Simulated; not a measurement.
NaSr2OsO6

```
CELL_PARAMETERS angstrom
8.15412 0.00000 0.00000
0.00000 8.15412 0.00000
0.00000 0.00000 8.15412
ATOMIC_POSITIONS crystal
Sr 0.25000 0.25000 0.25000
Sr 0.75000 0.75000 0.25000
Sr 0.75000 0.25000 0.75000
Sr 0.25000 0.75000 0.75000
Sr 0.75000 0.25000 0.25000
Sr 0.25000 0.75000 0.25000
Sr 0.25000 0.25000 0.75000
Sr 0.75000 0.75000 0.75000
O 0.22560 0.00000 0.00000
O 0.72560 0.50000 0.00000
O 0.72560 0.00000 0.50000
O 0.22560 0.50000 0.50000
O 0.00000 0.22560 0.00000
O 0.50000 0.72560 0.00000
O 0.50000 0.22560 0.50000
O 0.00000 0.72560 0.50000
O 0.77440 0.00000 0.00000
O 0.27440 0.50000 0.00000
O 0.27440 0.00000 0.50000
O 0.77440 0.50000 0.50000
O 0.50000 0.27440 0.00000
O 0.00000 0.77440 0.00000
O 0.00000 0.27440 0.50000
O 0.50000 0.77440 0.50000
O 0.00000 0.00000 0.22560
O 0.50000 0.50000 0.22560
O 0.50000 0.00000 0.72560
O 0.00000 0.50000 0.72560
O 0.50000 0.00000 0.27440
O 0.00000 0.50000 0.27440
O 0.00000 0.00000 0.77440
O 0.50000 0.50000 0.77440
Na 0.50000 0.00000 0.00000
Na 0.00000 0.50000 0.00000
Na 0.00000 0.00000 0.50000
Na 0.50000 0.50000 0.50000
Os 0.00000 0.00000 0.00000
Os 0.50000 0.50000 0.00000
Os 0.50000 0.00000 0.50000
Os 0.00000 0.50000 0.50000
```

Space group Fm-3m; built by placing these elements on a known structure type; not relaxed (largest force 1.9 eV/Å); computed pressure about 6 GPa in this cell; computed without spin polarisation.

Method: DFT, PAW plane waves, PBE.

Core electrons are frozen (PAW), and the valence fields are smoothed inside the atomic spheres.

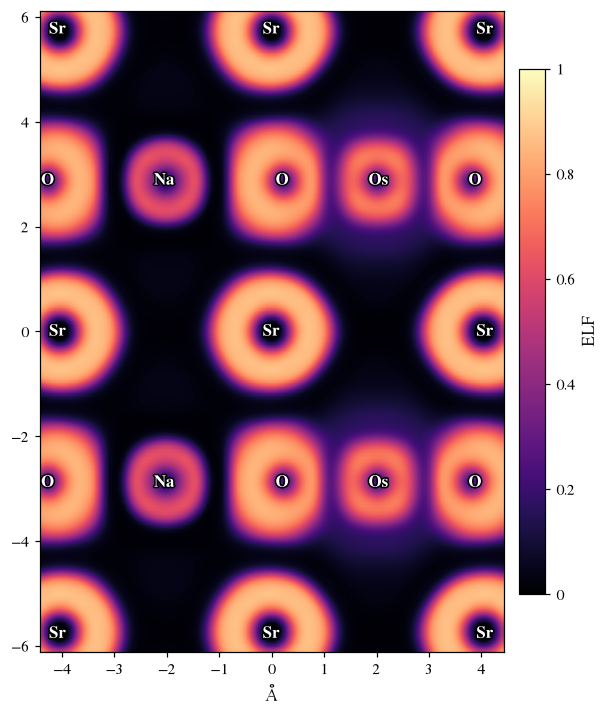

Figure 1. Electron localisation function on the (101) plane of the conventional cell.

> Describe what can be read from this map.

Atoms in the plane: Sr, O, Na and Os. Os–O (1.84 Å): the ELF peaks at about 0.80 in the valence shell of O, 0.6 Å from its nucleus, and drops to about 0.25 between the two atoms; no shared electron pair shows on this line. Na–O (2.24 Å): the ELF peaks at about 0.85 in the valence shell of O, 0.6 Å from its nucleus, and is about 0.10 at the midpoint (no localised pair shows between them). Sr–O (2.89 Å): the ELF is about 0.05 at the midpoint; no localised pair shows between them. The features right at Sr, Na and Os lie inside the PAW spheres, where the map follows smoothed inner orbitals and isn't to be read closely.

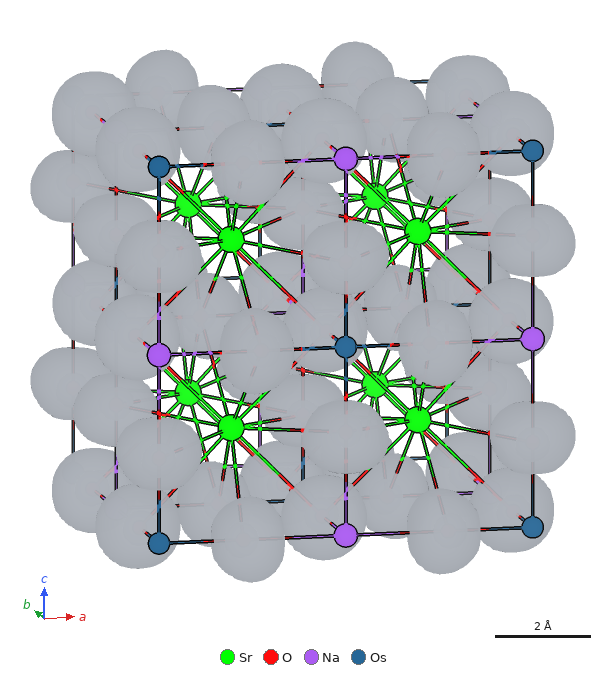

Figure 2. Isosurface of the ELF at 0.7 (grey), seen slightly off an axis. Core shells are left out. Sticks mark near contacts.

> What do the ELF domains correspond to?

The surface consists of 24 regions wrapped around O (the valence shell of each), counted in one cell of 40 atoms. Regions shared between cells count once.

> Which way does charge flow, and how much by Bader's partition?

Electrons move from Sr, Na and Os towards O. Bader charges: Sr +1.63, O −1.14, Na +0.86 and Os +2.73 e.

> Does the calculation give a band gap?

It has no gap at the Fermi level in this calculation; for some compounds with open d or f shells that is a failure of the functional, or of the magnetic order tried, and not a property.

Cost: the run behind this (10 atoms in its input) needed 85 s (wall time) on one thread (processor not recorded). The program was a development build.
